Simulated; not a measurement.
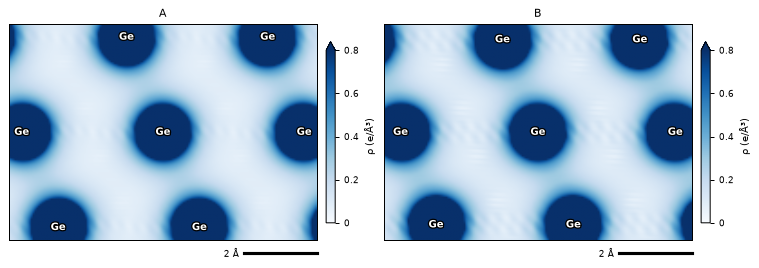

Ge. The valence electron density of two cells that differ in size, on the (11̄0) plane of each (indices in the axes of the calculation cell), at one length scale and on one colour scale; one has 16.9 and the other 18.4 Å³ an atom.

The calculation used DFT, PBEsol, plane waves (420 eV) with PAW, scalar-relativistic.

In a PAW calculation such maps are meaningful between the atoms, not at the nuclei.

Question: Which panel shows the smaller cell, and what does the compression change?

Answer: Panel B is the smaller cell, by 8 % in volume. From the larger cell to the smaller, one Ge–Ge contact goes from 2.80 to 2.73 Å, and the density at its midpoint from 0.26 to 0.29 e/Å³; the pressure goes from 0.1 to 8 GPa.

Cost: of two timed runs behind this (PBEsol equation of state; inputs of 2 atoms), the shorter needed 39 s of wall time and the longer 40 s, on 2 threads (processor not recorded). The program was a development build.
